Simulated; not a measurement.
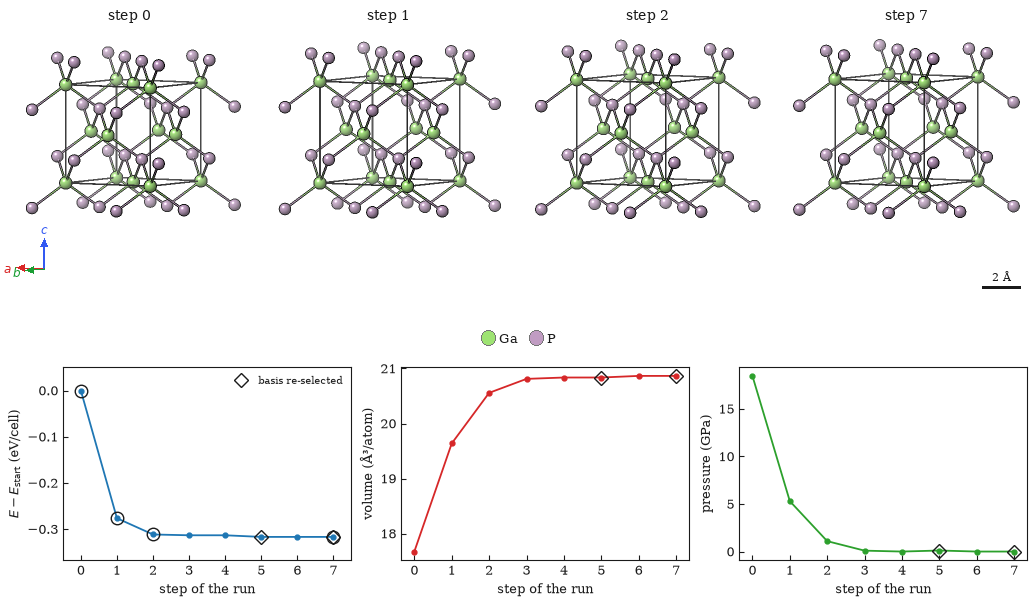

Frames of a relaxation of solid GaP (built on the zincblende type), marked on the history of the run. The picture is a ball-and-stick view of the conventional cell (4 times the calculation's cell), seen from a free direction. Lengths and directions refer to the drawn axes.

The calculation used an electronic-structure code, DFT, PBE, plane waves, PAW. Settings: plane-wave cutoff 420 eV; k-point mesh 8 × 8 × 8; occupations fermi dirac; smearing width 0.02 eV; no spin polarisation; cell and atoms relaxed; force threshold 0.005 eV/Å.

**What happens along the run?**

The energy falls by 0.317 eV per cell of the calculation in 5 accepted moves (7 points after the start). All forces vanish by symmetry, so only the cell relaxes. The pressure goes from 18.46 to 0.00 GPa. At 2 points the geometry stayed and the basis and grid were re-selected for the new cell (energy shift of 3.5 meV per cell of the calculation at most each time). No atom moves by more than 0.005 Å relative to the cell. Cell: a = b = c 5.210 → 5.506 Å (+5.7 %). Volume +18.1 %. Some distances before and after: Ga–P 2.256 → 2.384 Å. The space group stays F-43m (No. 216). Energy changes below include the shifts from bases selected anew. From step 0 to 1: volume +11.1 %, energy −0.276 eV per cell of the calculation. From step 1 to 2: volume +4.7 %, energy −35.2 meV per cell of the calculation. From step 2 to 7: volume +1.5 %, energy −5.3 meV per cell of the calculation.

Cost: the PBE relaxation behind this (2 atoms in its input) took 4.5 s of wall time on 4 threads of Intel Xeon Platinum 8488C (Sapphire Rapids), with a peak memory of 0.47 GiB. Command: `dft run input.yaml --threads 4 --pin off --max-ram 7372MiB --backend cpu --events-out ev --progress --plain --runs-dir out`. The host was shared with other jobs. The program was a development build.
